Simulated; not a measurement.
# ThH2: density-of-states calculation (part 2 of 2)

Continued. System: ThH2 (3 atoms in the cell). Method: DFT PBE+U by linear response, scalar-relativistic, plane waves, PAW, no spin polarisation; cutoff 420 eV, 8×8×8 k-mesh, Gaussian smearing of 0.05 eV. It belongs to a series of runs on one base structure; here: U by self-consistent.

Geometry of the input (Å; fractional positions):
```
-2.0500  2.0500  2.5150
2.0500  -2.0500  2.5150
2.0500  2.0500  -2.5150
Th 0.0000  0.0000  0.0000
H  0.7500  0.2500  0.5000
H  0.2500  0.7500  0.5000
```

Output, continued:
```
SCF iter   1: F=—  HF=-13266.501446 eV  |F-HF|=—  |Δ(HF+E_count)|=         —  Δρ=9.06e-4  dr2=4.42e-4  ethr=3.66e-6  ⟨swp⟩=10.3  Hψ=7098  notcnv=0
preconditioner: auto → Kerker (q_TF=auto, 2.269 Å⁻¹)  [metal: Δε(μ)=0.041 eV  Ē_g=12.539 eV  σ=0.050 eV  W_gap=0.43  n_scr=12 (ndim 8)  ℏωp=19.8 eV  f_vac=0.000  D(μ)=0.95/eV (n_scr^D=8)]
SCF iter   2: F=—  HF=-13266.501366 eV  |F-HF|=—  |Δ(HF+E_count)|=   8.00e-5  Δρ=5.40e-4  dr2=1.64e-4  ethr=3.16e-6  ⟨swp⟩=2.0  Hψ=1303  notcnv=0
iter 3 solved again at ethr=3.42e-8 eV; its pass at ethr=1.17e-6 eV (dr2=4.79e-6 eV) is discarded
SCF iter   3: F=—  HF=-13266.501313 eV  |F-HF|=—  |Δ(HF+E_count)|=   5.28e-5  Δρ=1.25e-4  dr2=4.77e-6  ethr=3.42e-8  ⟨swp⟩=3.7  Hψ=3592  notcnv=0
SCF iter   4: F=—  HF=-13266.501312 eV  |F-HF|=—  |Δ(HF+E_count)|=   8.86e-7  Δρ=2.27e-5  dr2=1.81e-7  ethr=3.41e-8  ⟨swp⟩=3.4  Hψ=1526  notcnv=0
SCF iter   5: F=—  HF=-13266.501312 eV  |F-HF|=—  |Δ(HF+E_count)|=   9.86e-8  Δρ=7.25e-6  dr2=2.52e-8  ethr=1.29e-9  ⟨swp⟩=3.5  Hψ=1686  notcnv=0
SCF iter   6: F=—  HF=-13266.501312 eV  |F-HF|=—  |Δ(HF+E_count)|=   1.06e-9  Δρ=1.32e-6  dr2=8.91e-10  ethr=1.80e-10  ⟨swp⟩=3.3  Hψ=1498  notcnv=0
SCF iter   7: F=—  HF=-13266.501312 eV  |F-HF|=—  |Δ(HF+E_count)|=  1.46e-10  Δρ=4.98e-7  dr2=1.27e-10  ethr=6.37e-12  ⟨swp⟩=4.5  Hψ=1904  notcnv=0
SCF iter   8: F=-13266.501312 eV  HF=-13266.501312 eV  |F-HF|=9.09e-12  |Δ(HF+E_count)|=  3.64e-11  Δρ=8.76e-8  dr2=5.39e-12  ethr=1.00e-12  ⟨swp⟩=3.2  Hψ=1411  notcnv=0
SCF 3 converged in 8 iterations: F = -13266.501312 eV  dr2 = 5.39e-12
NSCF: frozen V_eff on 59 k-points
NSCF: frozen V_eff on 300 k-points
DFPT response loops at q = (0, -0.5, 0) (fractional): mixed as the last ones told, above
NSCF: frozen V_eff on 190 k-points
DFPT response loops at q = (0, 0, -0.5) (fractional): mixed as the last ones told, above
NSCF: frozen V_eff on 59 k-points
DFPT response loops at q = (0, 0, 0) (fractional): mixed as the last ones told, above
NSCF: frozen V_eff on 118 k-points
DFPT response loops at q = (-0.5, -0.5, -0.5) (fractional): mixed as the last ones told, above
LR-U cycle 3: largest |computed − input| of the U and V asked for = 0.0169 eV
LR-U cycle 4: input U_eff = [1.733] eV
iter 1 solved again at ethr=3.87e-6 eV; its pass at ethr=1.00e-1 eV (dr2=5.42e-4 eV) is discarded
SCF iter   1: F=—  HF=-13266.498419 eV  |F-HF|=—  |Δ(HF+E_count)|=         —  Δρ=5.57e-5  dr2=1.48e-6  ethr=3.87e-6  ⟨swp⟩=10.2  Hψ=7058  notcnv=0
preconditioner: auto → Kerker (q_TF=auto, 2.269 Å⁻¹)  [metal: Δε(μ)=0.041 eV  Ē_g=12.553 eV  σ=0.050 eV  W_gap=0.42  n_scr=12 (ndim 8)  ℏωp=19.8 eV  f_vac=0.000  D(μ)=0.93/eV (n_scr^D=8)]
SCF iter   2: F=—  HF=-13266.498421 eV  |F-HF|=—  |Δ(HF+E_count)|=   2.57e-6  Δρ=2.58e-5  dr2=3.58e-7  ethr=1.06e-8  ⟨swp⟩=5.2  Hψ=2213  notcnv=0
iter 3 solved again at ethr=1.75e-10 eV; its pass at ethr=2.56e-9 eV (dr2=2.45e-8 eV) is discarded
SCF iter   3: F=—  HF=-13266.498421 eV  |F-HF|=—  |Δ(HF+E_count)|=   1.14e-7  Δρ=6.28e-6  dr2=1.80e-8  ethr=1.75e-10  ⟨swp⟩=4.2  Hψ=3256  notcnv=0
eigensolver tolerance schedule: the retry pair's looser diagonalisation over-reported the residual by 0.36 of it (diagonalisation noise at 0.39 of the residual, at the tolerance the schedule requests for it); recorded, not acted on — ethr = c·dr2/N_el stays at c = 1.0e-1
SCF iter   4: F=—  HF=-13266.498421 eV  |F-HF|=—  |Δ(HF+E_count)|=   6.04e-9  Δρ=1.30e-6  dr2=3.93e-10  ethr=1.29e-10  ⟨swp⟩=3.4  Hψ=1518  notcnv=0
SCF iter   5: F=—  HF=-13266.498421 eV  |F-HF|=—  |Δ(HF+E_count)|=   1.10e-9  Δρ=6.58e-7  dr2=1.56e-10  ethr=2.81e-12  ⟨swp⟩=4.7  Hψ=2149  notcnv=0
SCF iter   6: F=—  HF=-13266.498421 eV  |F-HF|=—  |Δ(HF+E_count)|=  4.18e-11  Δρ=3.34e-7  dr2=3.56e-11  ethr=1.12e-12  ⟨swp⟩=2.2  Hψ=1315  notcnv=0
SCF iter   7: F=-13266.498421 eV  HF=-13266.498421 eV  |F-HF|=9.09e-12  |Δ(HF+E_count)|=  1.82e-12  Δρ=1.28e-7  dr2=6.89e-12  ethr=1.00e-12  ⟨swp⟩=3.1  Hψ=1441  notcnv=0
SCF 4 converged in 7 iterations: F = -13266.498421 eV  dr2 = 6.89e-12
NSCF: frozen V_eff on 59 k-points
NSCF: frozen V_eff on 300 k-points
DFPT response loops at q = (0, -0.5, 0) (fractional): mixed as the last ones told, above
NSCF: frozen V_eff on 190 k-points
DFPT response loops at q = (0, 0, -0.5) (fractional): mixed as the last ones told, above
NSCF: frozen V_eff on 59 k-points
DFPT response loops at q = (0, 0, 0) (fractional): mixed as the last ones told, above
NSCF: frozen V_eff on 118 k-points
DFPT response loops at q = (-0.5, -0.5, -0.5) (fractional): mixed as the last ones told, above
LR-U cycle 4: largest |computed − input| of the U and V asked for = 0.0017 eV
LR-U result after 4 cycle(s), on the 2×2×2 q mesh at shift [0, 0, 0]:
  orbit [0]: n₀ = 0.3552, χ₀ = -0.1613 eV⁻¹, χ = -0.1261 eV⁻¹, U = 1.731 eV (written back: yes)
  q = [0.0000, 0.0000, 0.0000], weight 0.1250: sites [0] shifted on 59 pairs of k-points with 11 bands, 3 passes, the loops' stops and last bands leave some 8.2e-5 eV⁻¹ in χ
  q = [0.0000, 0.0000, -0.5000], weight 0.2500: sites [0] shifted on 95 pairs of k-points with 11 bands, 4 passes, the loops' stops and last bands leave some 5.5e-5 eV⁻¹ in χ
  q = [0.0000, -0.5000, 0.0000], weight 0.5000: sites [0] shifted on 150 pairs of k-points with 11 bands, 4 passes, the loops' stops and last bands leave some 5.8e-5 eV⁻¹ in χ
  q = [-0.5000, -0.5000, -0.5000], weight 0.1250: sites [0] shifted on 59 pairs of k-points with 11 bands, 5 passes, the loops' stops and last bands leave some 4.3e-5 eV⁻¹ in χ
SCF iter   1: F=—  HF=-13267.292168 eV  |F-HF|=—  |Δ(HF+E_count)|=         —  Δρ=6.34e-2  dr2=2.00e0  ethr=3.10e-3  ⟨swp⟩=4.0  Hψ=3285  notcnv=0
preconditioner: auto → none  [insulator: Δε(μ)=0.067 eV  Ē_g=13.032 eV  σ=0.050 eV  W_gap=0.65  n_scr=12 (ndim 8)  ℏωp=19.8 eV  f_vac=0.000  D(μ)=0.63/eV (n_scr^D=0)  ε∞_Penn≈3.3]
SCF iter   2: F=—  HF=-13266.508378 eV  |F-HF|=—  |Δ(HF+E_count)|=   7.84e-1  Δρ=1.34e-2  dr2=5.16e-2  ethr=3.10e-3  ⟨swp⟩=3.3  Hψ=1902  notcnv=0
SCF iter   3: F=—  HF=-13266.498042 eV  |F-HF|=—  |Δ(HF+E_count)|=   1.03e-2  Δρ=4.18e-3  dr2=3.20e-3  ethr=3.69e-4  ⟨swp⟩=2.1  Hψ=1095  notcnv=0
SCF iter   4: F=—  HF=-13266.498684 eV  |F-HF|=—  |Δ(HF+E_count)|=   6.42e-4  Δρ=4.92e-4  dr2=4.45e-5  ethr=2.29e-5  ⟨swp⟩=3.1  Hψ=1281  notcnv=0
SCF iter   5: F=—  HF=-13266.498714 eV  |F-HF|=—  |Δ(HF+E_count)|=   3.06e-5  Δρ=4.90e-5  dr2=6.83e-7  ethr=3.18e-7  ⟨swp⟩=2.7  Hψ=1018  notcnv=0
SCF iter   6: F=-13266.498714 eV  HF=-13266.498714 eV  |F-HF|=1.51e-8  |Δ(HF+E_count)|=   1.43e-8  Δρ=7.21e-6  dr2=2.64e-8  ethr=7.14e-10  ⟨swp⟩=11.4  Hψ=5551  notcnv=0
SCF 5 converged in 6 iterations: F = -13266.498714 eV  dr2 = 2.64e-8
  Residual-converged pass: ⟨swp⟩=1.0  Hψ=886  notcnv=0  max |occ|·‖R‖ = 7.0e-9 eV (tolerance 1.0e-8 eV)  dr2=2.64e-8  dr2_onsite=1.23e-9  max |Δocc| = 9.9e-10
SCF converged after 6 iterations
Free energy (F): -13266.498714 eV
Harris-Foulkes:  -13266.498714 eV  (|F-HF|=1.51e-8)
Internal energy: -13266.497551 eV  (E = F + TS)
E sigma→0 (E₀):  -13266.498133 eV
Entropy (-TS):   -0.001164 eV (-0.388 meV/atom)
Fermi energy:    12.586754 eV
--- Per-component energies (eV) ---
  E_band       = -37.046387
  E_kinetic    = 250.426499
  E_local      = -390.322800  (includes V_loc(G=0)·N_el)
  E_nonlocal   = 157.346977
  E_hartree    = 95.975039
  E_xc         = -407.401299
  E_vxc        = -201.429344  (∫ρ·V_xc dr)
  E_hubbard    = 0.295581  (on-site DFT+U / exact-exchange correction)
  E_vhub       = 0.283599  (the Hubbard potential's part of the band-sum identity)
  E_paw        = -12047.469190  (= ΣΔE_a)
  E_vpaw       = -45.300679  (= ΣTr[D̂ρ^β])
  E_aug_tail   = -0.002431  (compensation charges beyond the density's cutoff)
  E_ewald      = -925.345926
  E_smearing   = -0.001164  (= −TS)
  E_closure    = -0.000000  (closes the sum)
  Σ components = -13266.498714   (vs F -13266.498714, Δ=0.00e0)
--- Forces (eV/Å), atoms counted from 1 ---
  atom   1  Th     0.00000000     0.00000000     0.00000000
  atom   2  H      0.00000000     0.00000000     0.00000000
  atom   3  H      0.00000000     0.00000000     0.00000000
  max |Σ_I F_I| component: 7.05e-19 eV/Å
--- Stress (GPa, compression-positive) ---
       -1.868374       0.000000       0.000000
        0.000000      -1.868374      -0.000000
        0.000000       0.000000      -2.722428
  P = ⅓ Tr σ = -2.1531 GPa (-21.531 kbar)
--- Band table (eV; the first three rows and the last of 59) ---
  k-point 0: bands = ["-27.8540", "-5.1626", "-5.1626", "-5.1129", "4.4308", "9.0133", "12.4004", "12.4004", "13.3426", "14.1059", "14.1059"]
  k-point 1: bands = ["-27.8403", "-5.3885", "-5.1929", "-5.1819", "4.9840", "8.4685", "12.7763", "13.0847", "13.0971", "13.3781", "14.3420"]
  k-point 2: bands = ["-27.8072", "-5.8718", "-5.3426", "-5.2650", "6.3717", "7.5972", "11.5975", "13.6253", "13.6712", "14.1367", "14.7163"]
  k-point 58: bands = ["-27.7250", "-6.2877", "-5.7360", "-5.7360", "5.8636", "9.7092", "9.7422", "14.3533", "14.3753", "14.3753", "15.1462"]
Occupation matrices written to [file]
--- Löwdin populations: 3 sites ---
  site symbol       q [e]
     0     Th     11.7444
     1      H      1.1082
     2      H      1.1082
  spilling = 0.002797 (of n_electrons = 14.000000)
--- Occupation matrices: 1 shell (run DFT+U table (all-electron-ortho-atomic); ε = 1.81e-3) ---
  Th0 f_5F: site group D4h (4/mmm)
  Th0 f_5F -      Tr n = 0.1777  λ = 0.005 0.005 0.005 0.035 0.037 0.037 0.053  [3× xyz 0.33 (T2u 1.00) Eu(0.67) | z3 1.00 (T1u 1.00) A2u(1.00) | 2× x(x2-3y2) 0.35 (T1u 0.99) Eu(1.00) | z(x2-y2) 1.00 (A2u 1.00) B2u(1.00)]
  Tr n, λ and their labels are of the run-group-symmetrised matrices; stabiliser: 32 of 32 elements of G0×{1,Θ} (closed), max defect 1.1e-16 at τ = 3.8e-4
```

File populations.tsv:
```
# site	symbol	l	j	q
# orbitals = lowdin
# n_electrons = 14.000000
# spilling = 0.002797
# projection_atom_Th: [Xe 4f14 5d10] 5f0 6s2 6p6 6d2 7s2
# projection_atom_H: 1s1
0	Th	0_6S	-	1.942080
0	Th	0_7S	-	0.477333
0	Th	1_6P	-	5.967967
0	Th	2_6D	-	2.998622
0	Th	3_5F	-	0.358446
1	H	0_1S	-	1.108198
2	H	0_1S	-	1.108198
```

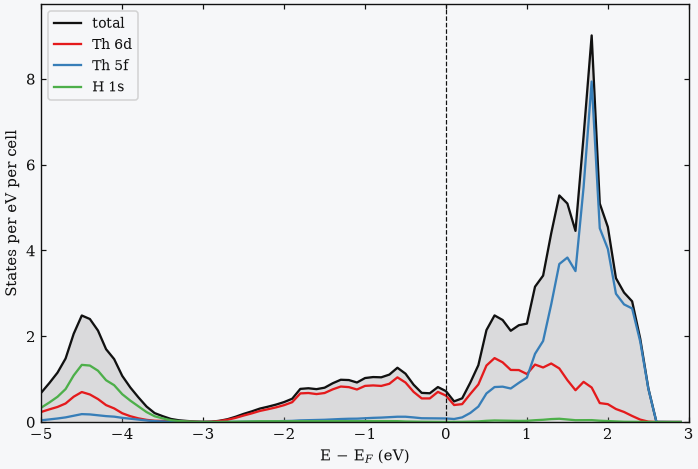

**Figure 1.** Density of states (projected on Löwdin-orthogonalised atomic shells), with energies from the Fermi level. There are states at the Fermi level: a metal at this level of theory.

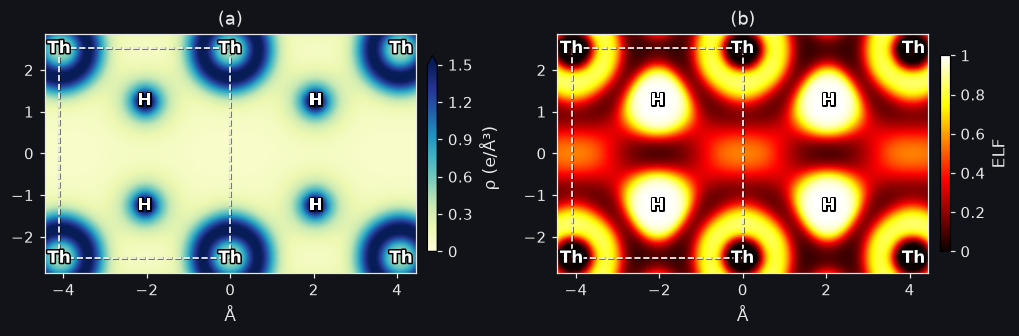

**Figure 2.** (a) valence charge density (pseudo); (b) electron localisation function on the (100) plane of the conventional cell. Atoms in the plane: Th and H. Th–H (2.40 Å): ρ at the midpoint is about 0.44 e/Å³, with its minimum of 0.26 e/Å³ about 1.5 Å from Th; the ELF climbs to about 1 towards the hydrogen, as it does in any bond to H. Away from the nuclei the density in this plane falls to 0.07 e/Å³ at its lowest.5. The strong features right at Th lie inside the PAW spheres (semicore, d or f shells) and say nothing about bonding. The fields are those of the smooth PAW valence density.

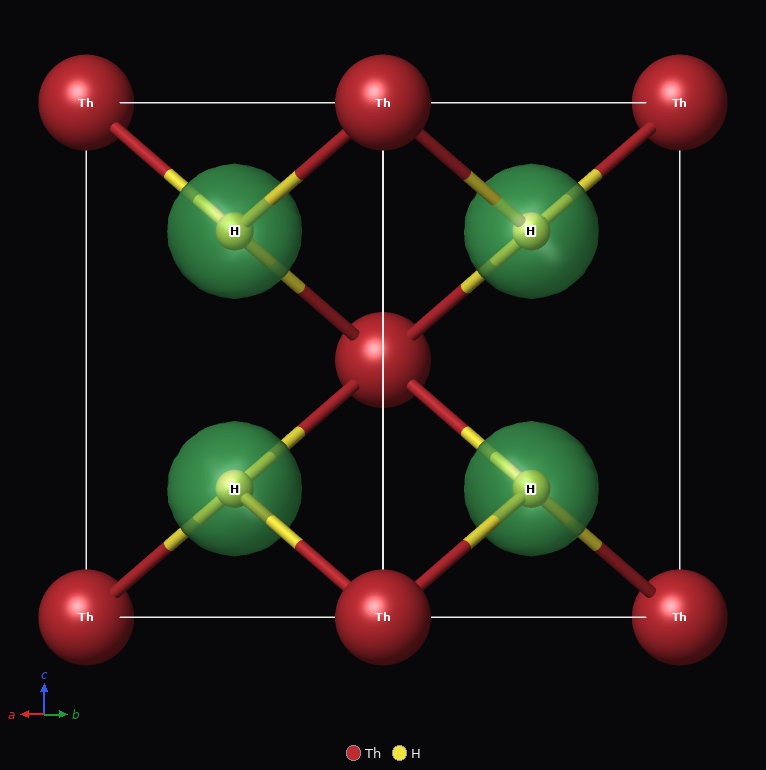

**Figure 3.** Isosurface of the ELF at 0.85 (green), seen along [110]. Only the valence region is drawn (cores and ρ < 0.01 e/Å³ removed). Sticks mark near contacts. The outline is the cell set on symmetry axes. Profiles from the grid: Th–H (2.40 Å): the ELF climbs to about 1 towards the hydrogen.

Results in brief:

| quantity | value |
| --- | --- |
| outcome | converged |
| space group (tolerance 0.01 Å) | I4/mmm (139) |
| electrons treated | 14 |
| free energy | −13266.4987 eV |
| Fermi energy | 12.587 eV |
| gap on the k-point mesh | none (metallic) |
| pressure | −2.15 GPa |
| largest force (length of the vector) | under 0.001 eV/Å |
| wall time | 24 s (CPU time 92 s) |
| peak memory | 0.5 GiB |

Warnings of the run: the SCF threshold is looser than advised for the printed stress. Spin–orbit coupling is left out, which matters for Th.

Hardware used: 4 threads of Arm Neoverse V2. The host was shared, and the program was a development build.
